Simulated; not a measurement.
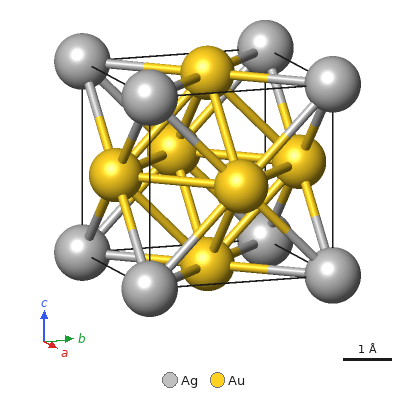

Ball-and-stick representation of a periodic structure, projected slightly off an axis. The conventional unit cell is drawn as a box. Cell: a = 4.12 Å, b = 4.12 Å, c = 4.12 Å, α = 90.00°, β = 90.00°, γ = 90.00°.

The picture shows a generated cell, made by putting these elements into a known structure type (the compound may or may not exist in this form); the geometry isn't optimised. An electronic-structure calculation with the program was run on it.

Question: What is this?

Answer: The solid is AgAu3. Its lattice is primitive cubic, its space group Pm-3m (No. 221). It belongs to the family called Cu₃Au (L1₂) type. Counting shared atoms by their share gives 1 Ag, 3 Au, or 4 atoms. About every Ag there are twelve Au in a cuboctahedral arrangement at about 2.9 Å. Au is coordinated by eight Au and four Ag in a cuboctahedral arrangement (about 2.9 Å to Au, 2.9 Å to Ag). The bonds build a three-dimensional framework.

Method used: DFT, PAW plane waves, r2SCAN+U, spin-orbit. It ran with a cutoff energy of 500 eV, the zone sampled with 6×6×6 points, Fermi-Dirac smearing of 0.1 eV, U_eff = 7.90 eV on Au d, no moments seeded, so the run stays non-magnetic, spinor wavefunctions.

Question: Is the electronic structure metallic or gapped?

Answer: No gap: in this calculation bands cross the Fermi level.

Question: List the Bader charges.

Answer: Ag +0.36 e; Au -0.12 e.

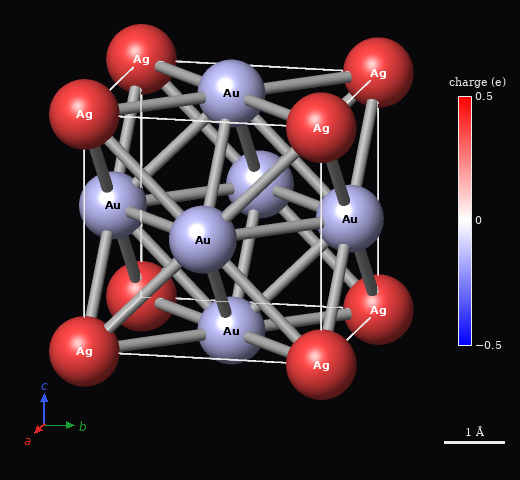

The atoms coloured by those charges. The run's cell of 4 atoms is drawn.

Question: Does the calculation find this structure at rest?

Answer: No. All forces vanish to within 0.01 eV/Å. The pressure is 2.6 GPa, so the cell would expand.

Cost: the run behind this (4 atoms in its input) took 3.2 min on 2 threads (processor not recorded). The program was a development build.
